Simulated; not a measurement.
**Run report: CdSe, band-structure calculation**

- system: CdSe (R3m, 2 atoms in the cell)
- method: DFT, r2SCAN, plane waves, PAW, no spin polarisation

The structure was built on a prototype by a generator. The geometry comes from this level: r2SCAN (a point of a series of strains). It belongs to a series of runs on one base structure; here: epitaxial_111 strain -2.0%.

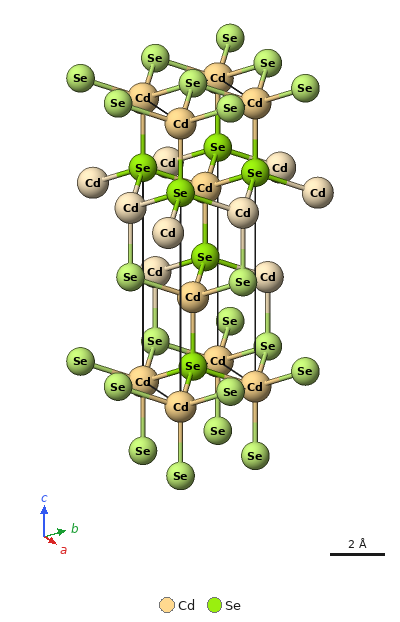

**Figure 1.** The input geometry (ball-and-stick view of the cell 3 times as large as that of the calculation, set on its symmetry axes, seen slightly off an axis; neighbours outside the cell are drawn fainter). An atom can appear more than once, as a periodic image. Near neighbours in the periodic cell (some may lie outside the picture): Cd has 4 Se at 2.64 Å; Se has 4 Cd at 2.64 Å.

## Results in brief

- outcome: converged
- space group (tolerance 0.01 Å): R3m (160)
- electrons treated: 36
- free energy: −13747.8240 eV
- Fermi energy: 7.191 eV
- gap on the k-point mesh: 1.01 eV
- pressure: 1.12 GPa
- largest force (length of the vector): 0.006 eV/Å
- hardware: 2 threads of AMD EPYC (Zen 3), 1656 GiB of memory available, shared host
- wall time: 6.9 s (CPU time 14 s)
- peak memory: 0.68 GiB

## The input
```yaml
crystal:
  lattice:
    - [0.0773857186, 3.0838110647, 3.0838110647]
    - [3.0838110647, 0.0773857186, 3.0838110647]
    - [3.0838110647, 3.0838110647, 0.0773857186]
  atoms:
    - { symbol: Cd, position: [0.0027670924, 0.0027670924, 0.0027670924] }
    - { symbol: Se, position: [0.2472329076, 0.2472329076, 0.2472329076] }
kpoints:
  mp_grid: { grid: [8, 8, 8] }
  band_path:
    path:
      - [0.0, 0.0, 0.0]
      - [-0.5, -0.5, 0.0]
      - [-0.375, -0.375, 0.25]
      - [-0.375, 0.0, 0.375]
      - [0.0, 0.0, 0.5]
      - [-0.5, -0.25, 0.25]
    npoints: 1
hamiltonian:
  xc: r2scan
scf:
  occupations: { method: fixed }
  n_extra_bands: 4
output:
  forces: true
  stress: true
  eigenvalues: true
  write_density: true
  write_potential: true
  elf: true
  volumetric_format: npy
```

Run as:
```bash
dft run input.yaml --threads 2 --pin off --max-ram 29491MiB --backend cpu --events-out ev --progress --plain --runs-dir out
```

## Log
```
scf.n_extra_bands = 4 over 18 filled bands (N_el = 36.0): the run solves 22 bands
Engine: dft, x86_64-unknown-linux-gnu
Pseudopotentials: kind: paw
Pseudopotential: Cd, paw, valence charge 20, recommended cutoff 500 eV (meta_gga), Cd.paw
Pseudopotential: Se, paw, valence charge 16, recommended cutoff 500 eV (meta_gga), Se.paw
Functional definition: r2SCAN
  parameter k0 = 0.174
  parameter k1 = 0.065
  parameter a1 = 4.9479
  exchange = r2scan_x(k0 = k0, k1 = k1, a1 = a1)
  correlation = r2scan_c
Crystal: 2 atoms, lattice volume = 56.446 Å³
Basis set: ecut = 500 eV, 1435 PW (Γ), exchange–correlation on 128×128×128 points (64 copies of the dense FFT grid, shifted against one another)
Bands: 22, of which v1, the nominal top of the filled ones, is band 18 counted from 1 (17 counted from 0)
Symmetry: 6 space group operations
Space group: R3m (ITA 160), of the structure as read, at distance tolerance 3.8e-5 Å
k-points: 65 of 512 (time reversal used)
Non-local potential: Cd, projectors of the file, l = 0: 3, l = 1: 2, l = 2: 2, l = 3: 1
Non-local potential: Se, projectors of the file, l = 0: 2, l = 1: 2, l = 2: 3, l = 3: 1
PAW form: soft (Blöchl's): semilocal exchange-correlation on the pseudo side does not see the compensation charge
PAW frozen core: Cd, regenerated for the run's functional (the file was generated under x = pbe(κ = 0.804, μ = 0.2195149727645171), c = pbe(β = 0.06672455060314922))
PAW frozen core: Se, regenerated for the run's functional (the file was generated under x = pbe(κ = 0.804, μ = 0.2195149727645171), c = pbe(β = 0.06672455060314922))
PAW one-centre angular grid: Cd, 590 points (default); XC on 160 Gauss nodes
PAW one-centre angular grid: Se, 590 points (default); XC on 160 Gauss nodes
Initial density: superposition of atomic densities (neutral atoms: chi_scale 0, normalization atom), corrected by the library's trained network
Initial wavefunctions: pseudopotential atomic-orbital guess
Functional: x = r2scan, c = r2scan; τ floored in thin density (d = 2e-4 eV/Å³)
SCF iter   1: F=—  HF=-13747.814855 eV  |F-HF|=—  |Δ(HF+E_count)|=         —  Δρ=5.22e-3  dr2=9.48e-3  dr2_τ=1.52e-2  ethr=1.77e-3  ⟨swp⟩=4.9  Hψ=5314  notcnv=0  defer=125
preconditioner: auto → none  [insulator: Δε(μ)=1.015 eV  Ē_g=12.833 eV  n_scr=14 (ndim 8)  ℏωp=21.0 eV  f_vac=0.202  ε∞_Penn≈3.7]
SCF iter   2: F=—  HF=-13747.823083 eV  |F-HF|=—  |Δ(HF+E_count)|=   8.23e-3  Δρ=2.48e-3  dr2=1.30e-3  dr2_τ=4.21e-4  ethr=2.63e-5  ⟨swp⟩=2.8  Hψ=3071  notcnv=0  defer=128
SCF iter   3: F=—  HF=-13747.823892 eV  |F-HF|=—  |Δ(HF+E_count)|=   8.09e-4  Δρ=8.77e-4  dr2=2.21e-4  dr2_τ=2.64e-5  ethr=3.61e-6  ⟨swp⟩=2.2  Hψ=1933  notcnv=0  defer=129
SCF iter   4: F=—  HF=-13747.823987 eV  |F-HF|=—  |Δ(HF+E_count)|=   9.50e-5  Δρ=8.77e-5  dr2=3.85e-6  dr2_τ=2.38e-7  ethr=6.15e-7  ⟨swp⟩=2.1  Hψ=2286  notcnv=0  defer=129
SCF iter   5: F=—  HF=-13747.823979 eV  |F-HF|=—  |Δ(HF+E_count)|=   8.20e-6  Δρ=3.04e-5  dr2=2.34e-7  dr2_τ=1.64e-8  ethr=1.07e-8  ⟨swp⟩=2.0  Hψ=2441  notcnv=0  defer=3
SCF iter   6: F=-13747.823979 eV  HF=-13747.823979 eV  |F-HF|=4.33e-9  |Δ(HF+E_count)|=   2.01e-7  Δρ=7.34e-6  dr2=2.07e-8  dr2_τ=2.86e-9  ethr=2.78e-10  ⟨swp⟩=9.2  Hψ=9565  notcnv=0
SCF 1 converged in 6 iterations: F = -13747.823979 eV  dr2 = 2.07e-8
  greatest PAW one-centre occupation: 1.001 electrons in one spin orbital (limit 2), on the Cd atom at site 0 (counted from 0), in its partial waves of l = 1
NSCF: frozen V_eff on 6 k-points
SCF converged after 6 iterations
Free energy (F): -13747.823979 eV
Harris-Foulkes:  -13747.823979 eV  (|F-HF|=4.33e-9)
Internal energy: -13747.823979 eV  (E = F + TS)
E sigma→0 (E₀):  -13747.823979 eV
Fermi energy:    7.191123 eV
--- Per-component energies (eV) ---
  E_band       = -929.328232
  E_kinetic    = 624.618839
  E_local      = -6384.699902  (includes V_loc(G=0)·N_el)
  E_nonlocal   = -560.758987
  E_hartree    = 3037.690022
  E_xc         = -266.823209
  E_vxc        = -351.918847  (∫ρ·V_xc dr)
  E_paw        = -6031.281020  (= ΣΔE_a)
  E_vpaw       = -354.470153  (= ΣTr[D̂ρ^β])
  E_aug_tail   = -0.000207  (compensation charges beyond the density's cutoff)
  E_vtau       = 22.528894  (kinetic-family band-sum trace: ∫τ·v_τ [+ j·A + Jᵃ·Aᵃ] dr)
  E_ewald      = -4164.239974
  E_core_change = -2.329541  (= ΣΔE_core)
  E_smearing   = -0.000000  (= −TS)
  E_closure    = 0.000000  (closes the sum)
  Σ components = -13747.823979   (vs F -13747.823979, Δ=0.00e0)
--- Forces (eV/Å), atoms counted from 1 ---
  atom   1  Cd    -0.00373189    -0.00373189    -0.00373189
  atom   2  Se     0.00370766     0.00370766     0.00370766
  max |Σ_I F_I| component: 2.42e-5 eV/Å
--- Stress (GPa, compression-positive) ---
        1.122017      -0.565075      -0.565075
       -0.565075       1.122017      -0.565075
       -0.565075      -0.565075       1.122017
  P = ⅓ Tr σ = 1.1220 GPa (11.220 kbar)
--- Band table (eV; the first three rows and the last of 65) ---
  k-point 0: bands = ["-97.2718", "-57.4327", "-57.4327", "-57.4304", "-40.2171", "-40.2119", "-40.2119", "-40.2021", "-40.2021", "-5.8504", "-1.0692", "-1.0495", "-1.0495", "-0.6679", "-0.6679", "6.9979", "7.1911", "7.1911", "8.1996", "13.3667", "13.7745", "13.7745"]
  k-point 1: bands = ["-97.2718", "-57.4327", "-57.4327", "-57.4304", "-40.2171", "-40.2119", "-40.2119", "-40.2021", "-40.2021", "-5.7945", "-1.0506", "-1.0325", "-0.9976", "-0.6696", "-0.6679", "6.0466", "6.8984", "7.0669", "9.1071", "13.4142", "13.6597", "13.9563"]
  k-point 2: bands = ["-97.2718", "-57.4328", "-57.4327", "-57.4304", "-40.2171", "-40.2119", "-40.2119", "-40.2021", "-40.2021", "-5.6581", "-1.0082", "-0.9959", "-0.8247", "-0.6684", "-0.6619", "4.5564", "6.6134", "6.7910", "9.8290", "13.5422", "14.0492", "14.1753"]
  k-point 64: bands = ["-97.2718", "-57.4327", "-57.4327", "-57.4306", "-40.2172", "-40.2119", "-40.2119", "-40.2021", "-40.2021", "-5.4915", "-0.9537", "-0.9537", "-0.6485", "-0.6485", "-0.4070", "2.6365", "6.4802", "6.4802", "10.2534", "14.2904", "14.2904", "14.8119"]
```

## File bands.tsv
```
# k_distance	band_0	band_1	band_2	band_3	band_4	band_5	band_6	band_7	band_8	band_9	band_10	band_11	band_12	band_13	band_14	band_15	band_16	band_17	band_18	band_19	band_20	band_21
# fermi_ev = 7.191123
# lock_threshold_ev = 1e-6
# [0, 0, 0] at k_distance = 0.000000
# [-0.5, -0.5, 0] at k_distance = 1.032173
# [-0.375, -0.375, 0.25] at k_distance = 1.392524
# [-0.375, 0, 0.375] at k_distance = 2.027219
# [0, 0, 0.5] at k_distance = 2.661914
# [-0.5, -0.25, 0.25] at k_distance = 3.382616
# levels_relative_to = fermi_ev
# free_energy_ev = -13747.823979
# largest_residual_norms_ev = 1.617e-3 3.179e-4 3.482e-4 3.006e-4 1.585e-4 1.912e-4 1.546e-4 2.135e-4 1.718e-4 1.785e-4 7.547e-4 1.186e-4 1.219e-4 1.053e-4 7.772e-4 4.971e-4 1.126e-3 1.325e-3 5.581e-4 5.797e-4 1.650e-3 1.445e-3
0.000000	-104.462955	-64.623815	-64.623815	-64.621482	-47.408241	-47.403038	-47.403038	-47.393250	-47.393250	-13.041535	-8.260295	-8.240637	-8.240637	-7.859035	-7.859035	-0.193249	0.000000	0.000000	1.008431	6.175600	6.583343	6.583343
1.032173	-104.462932	-64.624111	-64.623939	-64.621631	-47.408261	-47.403105	-47.402995	-47.393278	-47.393148	-12.541894	-8.039948	-7.983203	-7.976338	-7.798877	-7.485390	-4.116926	-2.026004	-1.812130	3.353184	4.163802	9.515763	10.859185
1.392524	-104.462952	-64.624086	-64.623920	-64.621656	-47.408274	-47.403084	-47.403004	-47.393270	-47.393166	-12.556387	-8.072413	-8.024260	-7.929083	-7.826413	-7.409605	-4.063714	-2.650389	-1.483021	4.225029	5.302193	8.602829	9.141592
2.027219	-104.462947	-64.624069	-64.624016	-64.621606	-47.408244	-47.403097	-47.403014	-47.393241	-47.393180	-12.549242	-8.082964	-8.019716	-7.922569	-7.830394	-7.390748	-4.021484	-2.549297	-1.676237	3.857970	5.687361	8.595723	9.031150
2.661914	-104.462943	-64.624139	-64.623886	-64.621547	-47.408225	-47.403085	-47.403034	-47.393264	-47.393165	-12.654522	-8.152868	-8.150238	-7.841873	-7.826015	-7.539436	-4.412891	-0.932495	-0.748456	2.719459	6.803323	6.822010	7.754053
3.382616	-104.462943	-64.624071	-64.623982	-64.621633	-47.408260	-47.403089	-47.403012	-47.393248	-47.393179	-12.542869	-8.059531	-8.041813	-7.893485	-7.853267	-7.362002	-4.003860	-2.355060	-2.229829	5.278477	5.593715	7.002943	8.020212
```

## File rho_z.tsv
```
# z_ang	rho[e/angstrom^3]
# format = dft-planar-average/11
# lattice	0.077385719	3.083811065	3.083811065
# lattice	3.083811065	0.077385719	3.083811065
# lattice	3.083811065	3.083811065	0.077385719
# sites	2
# site	48	0.017280514	0.017280514	0.017280514
# site	34	1.543971448	1.543971448	1.543971448
0.000000	1.396355e0
0.136308	1.382307e0
0.272616	1.279540e0
0.408924	1.144739e0
0.545232	1.051433e0
0.681540	1.059493e0
0.817848	1.170075e0
0.954156	1.298426e0
1.090463	1.317738e0
1.226771	1.165072e0
1.363079	8.962331e-1
1.499387	6.219739e-1
1.635695	4.146111e-1
1.772003	2.834712e-1
1.908311	2.063335e-1
2.044619	1.603468e-1
2.180927	1.301771e-1
2.317235	1.073391e-1
2.453543	8.969861e-2
2.589851	7.730530e-2
2.726159	6.983984e-2
2.862467	6.765099e-2
2.998775	7.192672e-2
3.135083	8.540135e-2
3.271390	1.140973e-1
3.407698	1.691356e-1
3.544006	2.657748e-1
3.680314	4.167396e-1
3.816622	6.229323e-1
3.952930	8.659356e-1
4.089238	1.107662e0
4.225546	1.299091e0
```

## File v_z.tsv
```
# z_ang	v_es[eV]	v_tot[eV]
# format = dft-planar-average/11
# xc	r2scan
# density_cutoff_ev	2000
# datasets	Cd=:simpson_from_first_knot:soft:shift=0	Se=:simpson_from_first_knot:soft:shift=0
# lattice	0.077385719	3.083811065	3.083811065
# lattice	3.083811065	0.077385719	3.083811065
# lattice	3.083811065	3.083811065	0.077385719
# sites	2
# site	48	0.017280514	0.017280514	0.017280514
# site	34	1.543971448	1.543971448	1.543971448
0.000000	3.090914e0	-9.046264e0
0.136308	2.386764e0	-1.008263e1
0.272616	1.958182e0	-1.069384e1
0.408924	1.880321e0	-1.079761e1
0.545232	2.104555e0	-1.046014e1
0.681540	2.548956e0	-9.812121e0
0.817848	3.155269e0	-8.936203e0
0.954156	3.879975e0	-7.852868e0
1.090463	4.660074e0	-6.644687e0
1.226771	5.405932e0	-5.454179e0
1.363079	6.038184e0	-4.365385e0
1.499387	6.560240e0	-3.356122e0
1.635695	7.062359e0	-2.346391e0
1.772003	7.633657e0	-1.265045e0
1.908311	8.344070e0	-3.010739e-2
2.044619	9.196619e0	1.348709e0
2.180927	1.005979e1	2.694849e0
2.317235	1.072708e1	3.788626e0
2.453543	1.109662e1	4.505605e0
2.589851	1.123056e1	4.900517e0
2.726159	1.119511e1	5.045529e0
2.862467	1.100860e1	4.893638e0
2.998775	1.066418e1	4.481236e0
3.135083	1.011539e1	3.862693e0
3.271390	9.371120e0	2.884724e0
3.407698	8.519408e0	1.477645e0
3.544006	7.655147e0	-1.555172e-1
3.680314	6.831813e0	-1.844509e0
3.816622	6.060786e0	-3.499169e0
3.952930	5.330545e0	-5.035086e0
4.089238	4.623146e0	-6.446230e0
4.225546	3.882991e0	-7.784286e0
```

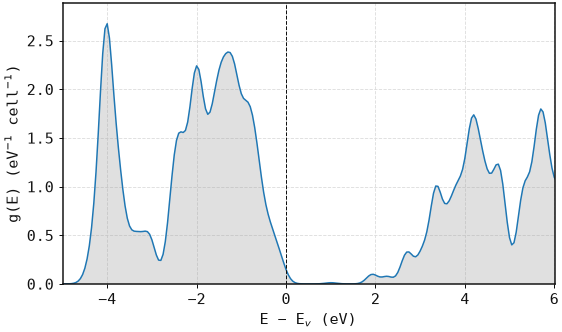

**Figure 2.** Density of states (the curve is built from the levels of the k mesh with Gaussians 0.3 eV wide, which also blur the band edges), with energies from the valence-band top. There is a gap of 1.01 eV on the k-point mesh. Small ripples come from the finite k-point mesh.

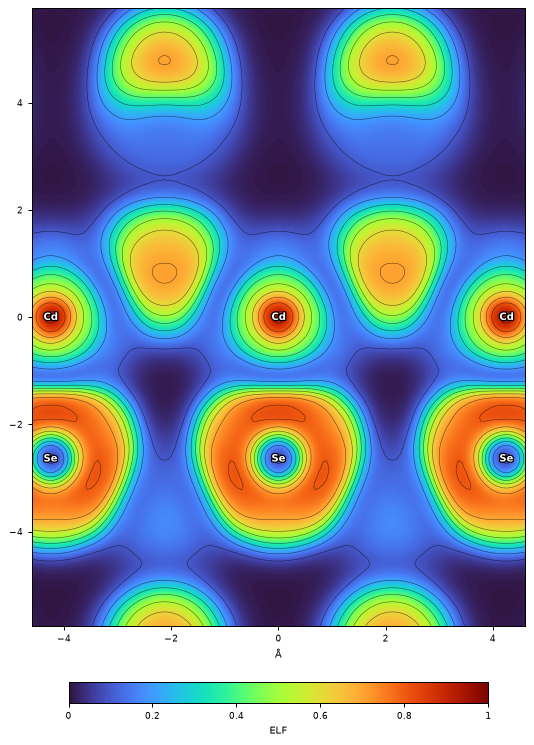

**Figure 3.** Electron localisation function on the (100) plane of the conventional cell. The section cuts through Cd and Se sites. Cd–Se (2.64 Å): the ELF is about 0.40 at the midpoint. The strong features right at Cd lie inside the PAW spheres (semicore, d or f shells) and say nothing about bonding. The fields are those of the smooth PAW valence density.

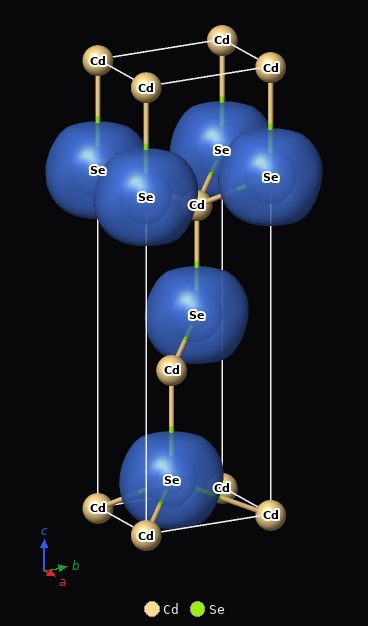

**Figure 4.** Isosurface of the ELF at 0.7 (blue), seen slightly off an axis. Only the valence region is drawn (cores and ρ < 0.01 e/Å³ removed). Sticks mark near contacts. The outline is the cell set on symmetry axes. Values along some short contacts: Cd–Se (2.64 Å): the ELF is about 0.40 at the midpoint.
